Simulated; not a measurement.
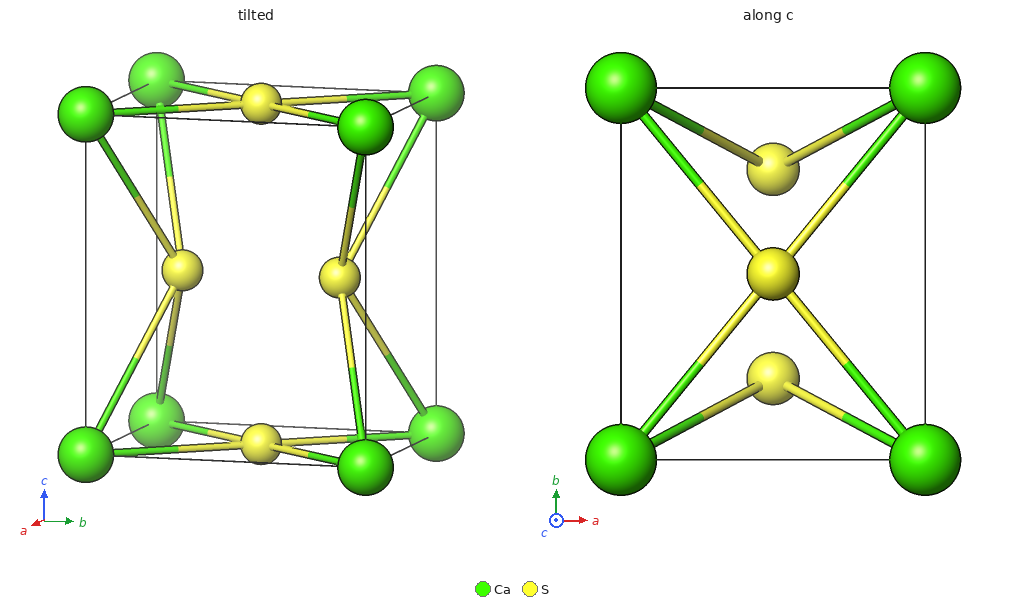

We look at a ball-and-stick model of the crystal slightly off an axis and along the c axis. Atoms at the boundary of the conventional unit cell (the box) are drawn once for each face, edge or corner they touch. Cell: a = 3.72 Å, b = 4.54 Å, c = 5.34 Å, α = 90.00°, β = 90.00°, γ = 90.00°.

The initial geometry was a structure type filled with these elements by a generator (whether the compound takes this form wasn't checked). Earlier steps of the study may have refined or changed the cell and positions. The program was used for an electronic-structure calculation on it.

**What is this?**

The material is CaS3. The atoms follow space group Pmmm (No. 47); the Bravais lattice is primitive orthorhombic. The cell has 4 atoms, namely 1 Ca, 3 S. Ca is coordinated by twelve S at about 2.9 to 3.4 Å. S takes two kinds of site: 2p with four Ca and one S (about 3.4 Å to Ca, 2.0 Å to S); 1f with four Ca in a distorted square planar arrangement at about 2.9 Å. With all bonds counted the structure is a three-dimensional framework. Leaving out the bonds to Ca, what remains is separate S2 groups.

Level of theory: DFT PBE, scalar-relativistic, plane waves, PAW. Settings were plane-wave cutoff 420 eV, a 12×10×10 mesh of k-points, Gaussian smearing of 0.1 eV, no spin polarisation.

**What is the band gap, if any?**

No gap: in this calculation bands cross the Fermi level.

**List the Bader charges.**

Ca +1.53 e; S -0.97 to -0.28 e.

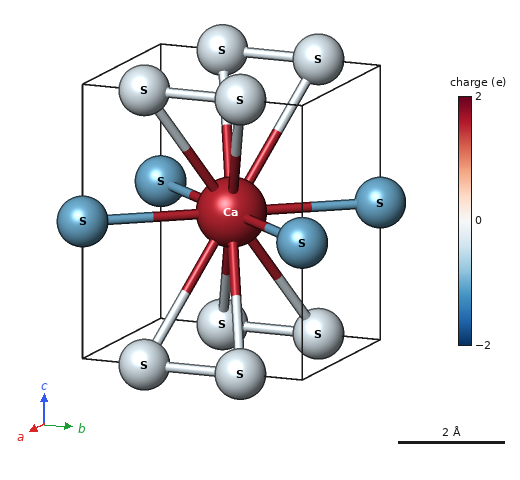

The atoms coloured by those charges. The run's cell of 4 atoms is drawn, so axes and origin can differ from the first picture.

**Is the structure relaxed at this level of theory?**

Yes. All forces vanish to within 0.01 eV/Å. The pressure is 0.0 GPa, close to zero.

The PBE single point behind this (4 atoms in its input) needed 48 s on one thread of Intel Xeon 6975P-C (Granite Rapids), with a peak memory of 0.85 GiB. Command: `dft run input.yaml --threads 1 --pin off --max-ram 2048MiB --backend cpu --events-out ev --progress --plain --runs-dir out`. The host was shared, so the time is rough. The program was a development build.
